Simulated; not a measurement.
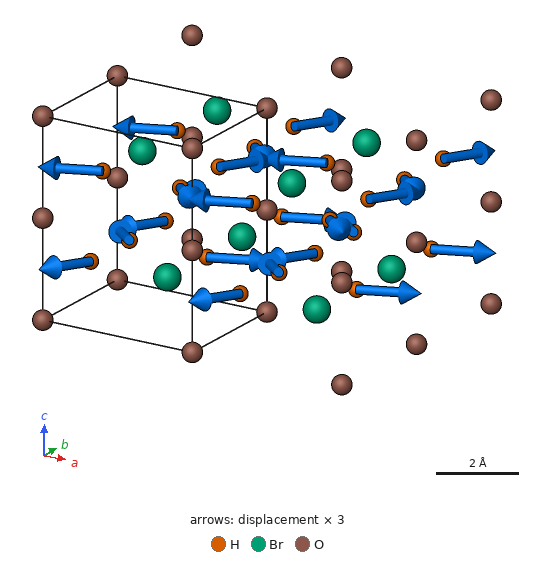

A relaxation of crystalline H₃BrO (built on the Cs3BrO-194 type type). The starting structure is drawn; blue arrows show the displacements (the part carried along by the change of the cell is left out), 3 times their true length.

A ball-and-stick model of the cell of the calculation, repeated 2 × 2 × 1 with one cell outlined, seen slightly off an axis.

These are results of DFT, PBEsol, plane waves, PAW, not measurements. (plane-wave cutoff 420 eV; k-point mesh 6 × 6 × 4; occupations fermi dirac; smearing width 0.03 eV; no spin polarisation; cell and atoms relaxed; force threshold 0.01 eV/Å; at most 120 steps)

Which element moves most?

Answer. Hydrogen: up to 0.57 Å, against 0.00 Å for bromine.

Describe the change and its energy.

Answer. After 9 accepted moves (11 points after the start) the energy has fallen by 1004 meV per atom. Largest force component: 1.9 eV/Å at the start, 0.00032 eV/Å at the end. Pressure: −16.47 GPa at the start and 0.00 GPa at the end. At 2 points the geometry stayed and the basis and grid were re-selected for the new cell (energy shift of 2.2 meV per atom at most each time). The largest moves relative to the cell, 0.57 Å, are those of H atoms. Br and O stay in place. The volume changes by −30.5 %, with a = b 5.637 → 5.104 Å (−9.5 %), c 5.125 → 4.342 Å (−15.3 %). Some distances before and after: H–O 2.022 → 1.377 Å. The space group stays P6_3/mmc (No. 194). The run took 13 s on 4 threads of Arm Neoverse V1 (shared host), peak memory 0.45 GiB.
